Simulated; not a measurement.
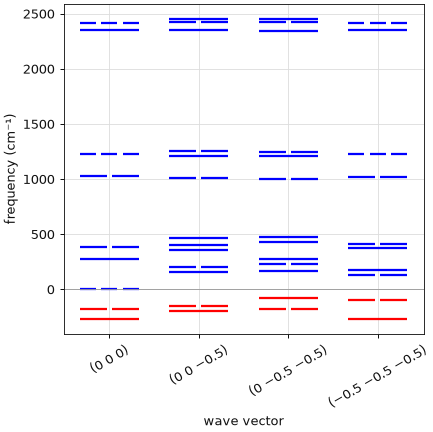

Figure. Phonon frequencies at several wave vectors (in fractions of the reciprocal vectors of the given cell) for LiBH₄, space group R3m (No. 160) (cell built by us, not taken from a database). Imaginary frequencies are drawn as negative.

Twelve modes are imaginary at (0 0 0), (0 0 −0.5), (0 −0.5 −0.5) and (−0.5 −0.5 −0.5), the softest at 271.4i cm⁻¹, so the structure is dynamically unstable. The highest mode among the wave vectors computed lies at 2456.6 cm⁻¹, at (0 −0.5 −0.5) (at the zone centre itself the field of polar modes is left out).

Calculation: harmonic phonon frequencies at the irreducible points of a q mesh with atoms at rest in the given cell, q in fractions of the reciprocal cell vectors, no long-range term at q = 0, imaginary frequencies are negative, the first points where there are many; plane waves with PAW datasets. Level: PBE, no spin polarisation.

```json
{"setting": "wave cutoff", "value": "420 eV"}
{"setting": "k mesh", "value": "6×6×6"}
{"setting": "occupations", "value": "fixed"}
{"setting": "pressure", "value": "0 GPa"}
{"setting": "phonon method", "value": "linear response"}
{"setting": "q mesh", "value": "2×2×2"}
```

The given structure:
```yaml
crystal:
  lattice:
    - [2.09382, 1.20887, 3.65587]
    - [-2.09382, 1.20887, 3.65587]
    - [0.00000, -2.41774, 3.65587]
  atoms:
    - { symbol: Li, position: [0.06883, 0.06883, 0.06883] }
    - { symbol: B, position: [0.48335, 0.48335, 0.48335] }
    - { symbol: H, position: [0.83675, 0.36984, 0.36984] }
    - { symbol: H, position: [0.36984, 0.36984, 0.83675] }
    - { symbol: H, position: [0.37139, 0.37139, 0.37139] }
    - { symbol: H, position: [0.36984, 0.83675, 0.36984] }
```

Limits of the calculation: vibrations at or below zero.

Cost: the PBE phonon run behind this took 44 s of wall time on 4 threads of Arm Neoverse V2, with a peak memory of 0.5 GiB. Command: `dft run input.yaml --threads 4 --pin off --max-ram 8192MiB --backend cpu --events-out ev --progress --plain --runs-dir out`. The host was shared, and the program was a development build.
